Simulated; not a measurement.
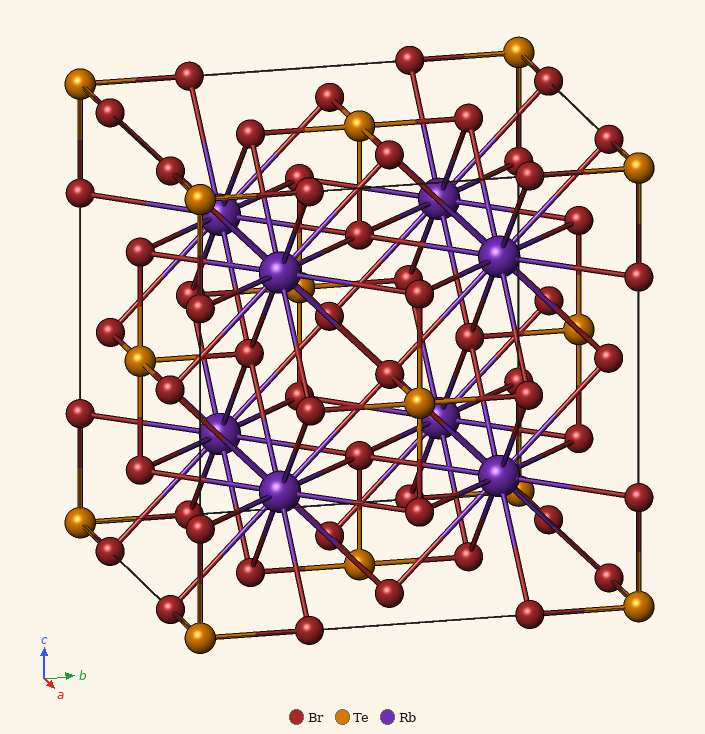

The image is a ball-and-stick drawing of a crystal, viewed slightly off an axis. The edges of the conventional unit cell are marked. Cell: a = 11.00 Å, b = 11.00 Å, c = 11.00 Å, α = 90.00°, β = 90.00°, γ = 90.00°.

The model is a generated cell, made by putting these elements into a known structure type (the compound may or may not exist in this form); its atoms and cell weren't optimised. It went into a calculation with the program.

Describe the arrangement of the atoms.

Answer. Chemical formula Rb2TeBr6. Space group: Fm-3m (No. 225). Lattice: face-centred cubic. Atoms per cell: 36 (8 Rb, 4 Te, 24 Br). Br bonds to four Rb and one Te in a distorted square pyramidal arrangement (about 3.9 Å to Rb, 2.7 Å to Te). Te sits among six Br in an octahedral arrangement at about 2.7 Å. The Rb atoms are each bonded to twelve Br in a cuboctahedral arrangement at about 3.9 Å. With all bonds counted the structure is a three-dimensional framework. Leaving out the bonds to Rb, what remains is separate TeBr6 groups.

The numbers come from DFT, PAW plane waves, PBEsol, using 420 eV cutoff, k-points about 0.25 Å⁻¹ apart, Fermi-Dirac smearing of 0.02 eV, no spin polarisation.

Does it come out as a metal, or with a gap?

Answer. A semiconductor at this level, with a gap of 1.94 eV on the k-mesh.

How charged are the atoms, by the Bader scheme?

Answer. Rb +0.88 e; Te +1.30 e; Br -0.51 e.

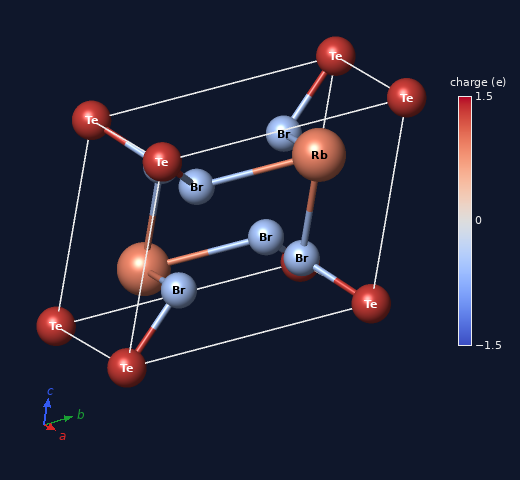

The atoms coloured by those charges. The run's cell of 9 atoms is drawn, so axes and origin can differ from the first picture.

Is the structure relaxed at this level of theory?

Answer. No. The largest force is 0.18 eV/Å, on Br. The pressure is -1.2 GPa, so the cell would contract.

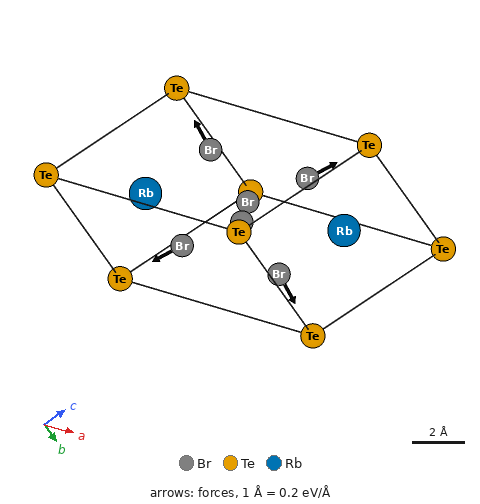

The forces as arrows. The run's cell of 9 atoms is drawn, so axes and origin can differ from the first picture.

Cost: the run behind this (9 atoms in its input) took 83 s of wall time on one thread (processor not recorded). The program was a development build.
